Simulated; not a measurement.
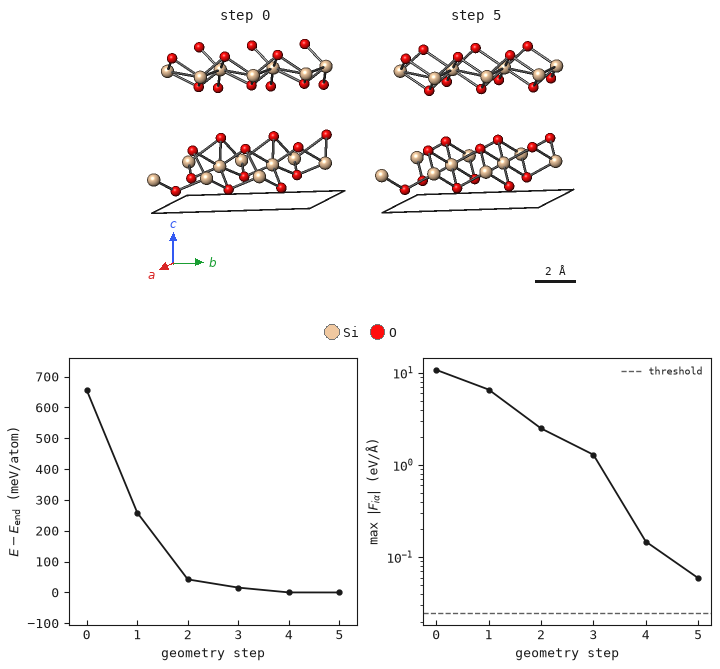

First and last geometry of a relaxation of a free-standing layer of SiO$_{2}$ (a generated structure, set up in P1) (coarse preliminary run), with the history of the run. The picture is a ball-and-stick view of the 1 × 3 repeat of the cell, outlined in the plane, without the vacuum, seen slightly off an axis.

All numbers below come from DFT PBE+D3(BJ), scalar-relativistic, plane waves, PAW. Settings: plane-wave cutoff 420 eV; k-point mesh 6 × 6 × 1; occupations gaussian; smearing width 0.1 eV; no spin polarisation; cell and atoms relaxed; force threshold 0.025 eV/Å; at most 60 steps.

Did the run converge, and what did it change?

Answer. The run was cut off at its time limit before the relaxation converged, so the last structure is only a point on the way. The atom that moves furthest relative to the cell and the layer's centre is an O atom (0.36 Å at 64° to the normal (−c side)). Largest moves by element: O 0.36 Å, Si 0.27 Å. In the plane the drawn cell goes a 5.335 → 5.372 Å (+0.7 %), b 8.157 → 8.064 Å (−1.1 %). Near-neighbour distances that change, for instance: O–Si 2.289 → 1.801 Å, O–Si 2.245 → 1.802 Å, O–Si 2.121 → 1.804 Å, O–Si 2.091 → 1.801 Å. New near contacts form, among them: O–Si (2.29 → 1.80 Å). Bond angles that change, for instance: O–Si–O 157.9° → 180.0°, O–Si–O 75.7° → 96.3°, Si–O–Si 76.7° → 96.4°. The energy falls by 656 meV per atom in 5 geometry steps. The largest force component goes from 11 to 0.059 eV/Å.

Timing: the PBE+D3(BJ) cell relaxation behind this (12 atoms in its input) was stopped at its time limit after 7.8 min of wall time on one thread of Intel Xeon Platinum 8259CL (Skylake/Cascade Lake), with a peak memory of 0.79 GiB. The command was `dft run input.yaml --threads 1 --pin off --max-ram 2560MiB --backend cpu --events-out ev --progress --plain --runs-dir out`. The host was shared, and the program was a development build.
